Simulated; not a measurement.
CuO

```
Cu O
1.0
     1.60353   -2.76151    0.00000
     4.75553    2.72971    0.00000
     0.00000    0.00000    4.43149
Cu O
4 4
Direct
  0.00000 0.00000 0.00000
  0.50000 0.50000 0.00000
  0.00000 0.00000 0.50000
  0.50000 0.50000 0.50000
  0.50000 0.16667 0.25000
  0.00000 0.66667 0.25000
  0.00000 0.33333 0.75000
  0.50000 0.83333 0.75000
```

Space group P2₁/m; a generated structure, not necessarily the stable one; built by placing these elements on a known structure type; computed pressure about 6 GPa in this cell.

Computed with an electronic-structure code, Kohn-Sham DFT of a periodic cell, PBE, built-in PAW.

Core electrons are frozen (PAW), and the valence fields are smoothed inside the atomic spheres.

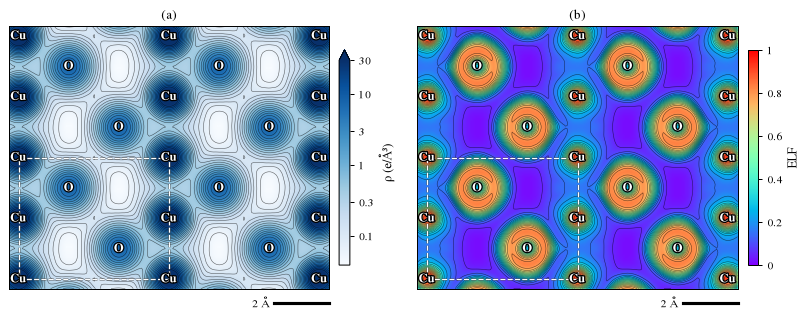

Figure 1. (a) valence electron density; (b) electron localisation function on the (100) plane of the standardised cell.

Q: What do the fields say about this system?

A: The plane passes through Cu and O nuclei.
Cu–O (2.14 Å): ρ at the midpoint is about 0.43 e/Å³; the ELF peaks at about 0.80 in the valence shell of O, 0.6 Å from its nucleus, and is about 0.15 at the midpoint; no shared electron pair shows on this line.
Cu–Cu (2.22 Å): ρ is about 0.4 e/Å³ halfway; the ELF is about 0.15 at the midpoint; no localised pair shows between them.
Between the atoms the lowest density in this plane is 0.04 e/Å³.
The features right at Cu lie inside the PAW spheres, where the map follows smoothed inner orbitals and isn't to be read closely.

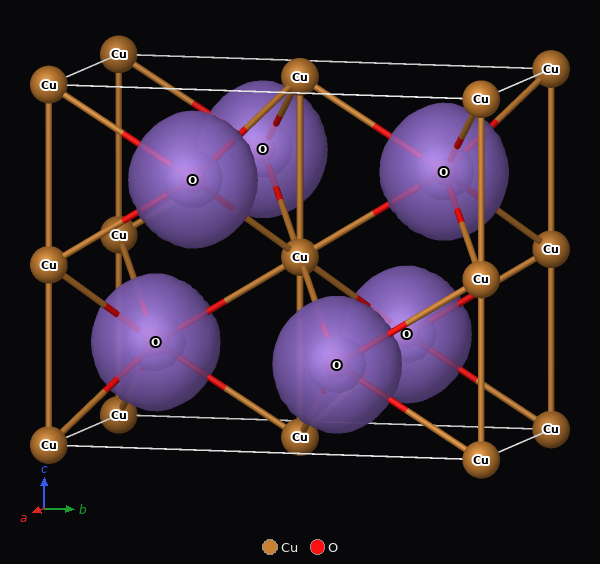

Figure 2. Isosurface of the electron localisation function at 0.7 (purple), seen slightly off an axis. Core shells and regions of very low density are left out. Sticks mark near contacts.

Q: What do the ELF domains correspond to?

A: The ELF exceeds this value in four regions wrapped around O (the valence shell of each), counted in one cell of 8 atoms. Regions shared between cells count once.

Q: Does the calculation give a band gap?

A: It has no gap at the Fermi level in this calculation; for some compounds with open d or f shells that is a failure of the functional, or of the magnetic order tried, and not a property.

Timing: the PBE single point behind this (4 atoms in its input) needed 4.3 s on 2 threads of Arm Neoverse V1, with a peak memory of 0.38 GiB. Launch command: `dft run input.yaml --threads 2 --pin off --max-ram 5632MiB --backend cpu --events-out ev --progress --plain --runs-dir out`. The host was shared, and the program was a development build.
